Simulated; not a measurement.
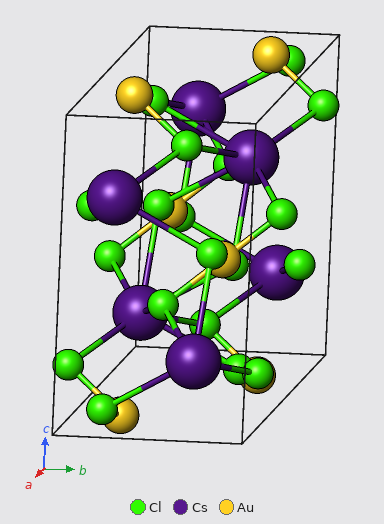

This ball-and-stick model is shown slightly off an axis. The lines enclose the conventional unit cell; boundary atoms appear with their images. Cell: a = 12.53 Å, b = 5.91 Å, c = 9.77 Å, α = 90.00°, β = 102.42°, γ = 90.00°.

Note that this is a generated cell, made by putting these elements into a known structure type (the compound may or may not exist in this form), and that it hasn't been relaxed. A calculation with the program used it as input.

Caption:

Answer. The solid is CsAuCl4. Space group C2/c (No. 15), lattice base-centred monoclinic. In the cell are 4 Cs, 4 Au, 16 Cl, which makes 4 formula units. Within bonding distance, the neighbour counts come to Cs 10, Au 4 and Cl 3 to 4 (mean 3.5).

Results below were computed with an electronic-structure code, DFT, PAW plane waves, PBE; the settings were wavefunction cutoff 420 eV, k-points about 0.24 Å⁻¹ apart, Gaussian smearing of 0.16 eV, no spin polarisation.

How large a gap does the method give, if there is one?

Answer. A semiconductor at this level, with a gap of 2.00 eV on the k-mesh.

What net charge does each kind of atom have (Bader)?

Answer. Cs +0.86 e; Au +0.77 e; Cl -0.41 e.

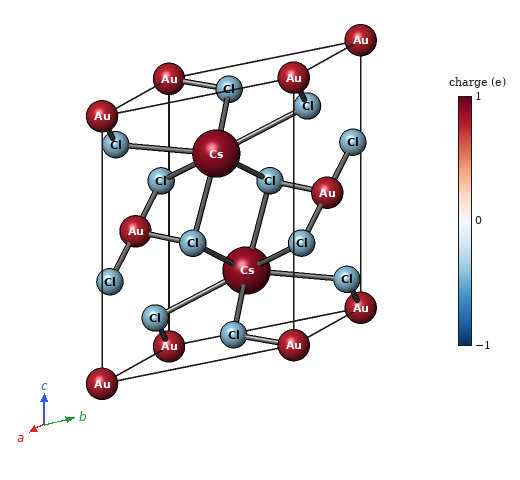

The atoms coloured by those charges. The run's cell of 12 atoms is drawn, so axes and origin can differ from the first picture.

Does this geometry sit at a stationary point of the energy?

Answer. No. The largest force is 0.43 eV/Å, on Cl. The pressure is 3.4 GPa, so the cell would expand.

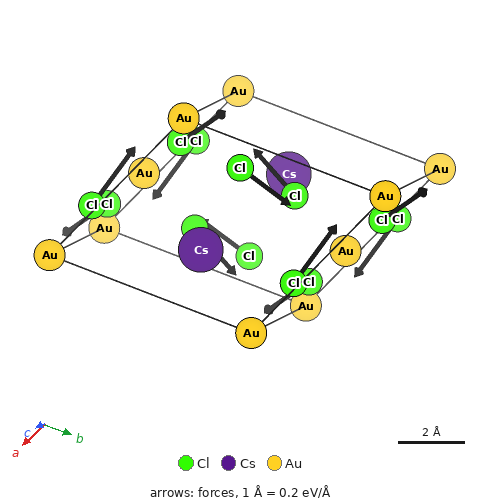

The forces as arrows. The run's cell of 12 atoms is drawn, so axes and origin can differ from the first picture.

Time and hardware: the run behind this (12 atoms in its input) took 1.8 min on one thread (processor not recorded). The program was a development build.
